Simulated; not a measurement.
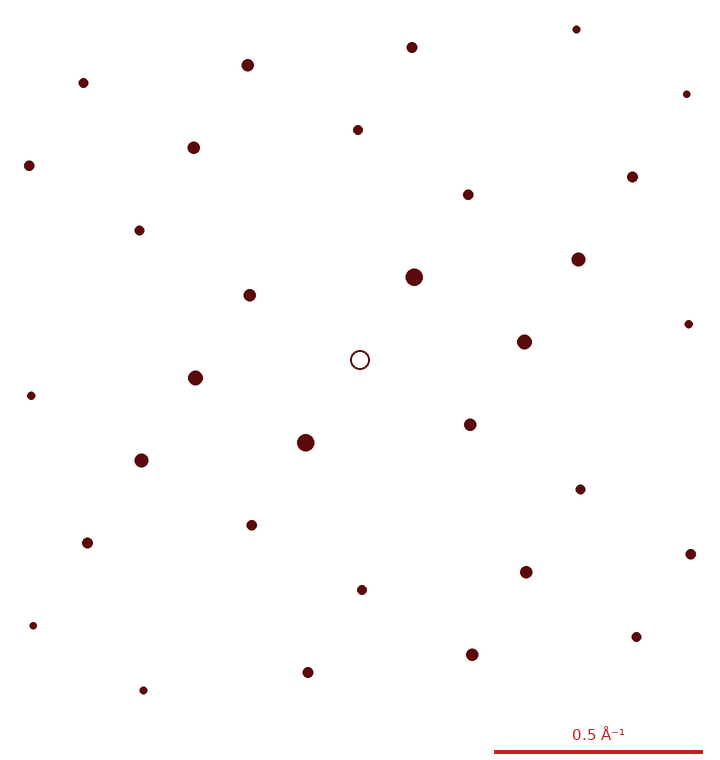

Simulated selected-area electron diffraction pattern (200 kV, kinematic approximation, thin crystal, B = 0.8 Å² for all atoms).

What net do the spots form, and what spacings does it show?

The spots form an oblique net whose two shortest vectors correspond to d = 4.20 Å and 3.24 Å, 87.2° apart.

What is the point symmetry of the pattern, intensities included?

2.

What was simulated?

This cannot be fixed from one zone alone; the pattern is [311] of Hg, space group P6_3/mmc (No. 194), a = 5.505 Å, c = 8.842 Å (hexagonal axes). The net vectors are 0 -1 1 and -1 1 2. Structure: the input geometry of an electronic-structure calculation (not necessarily at equilibrium); the starting structure was generated, so it need not be a known form of this composition.

The run behind this (2 atoms in its input) took 3.8 s of wall time on 2 threads (processor not recorded). The program was a development build.
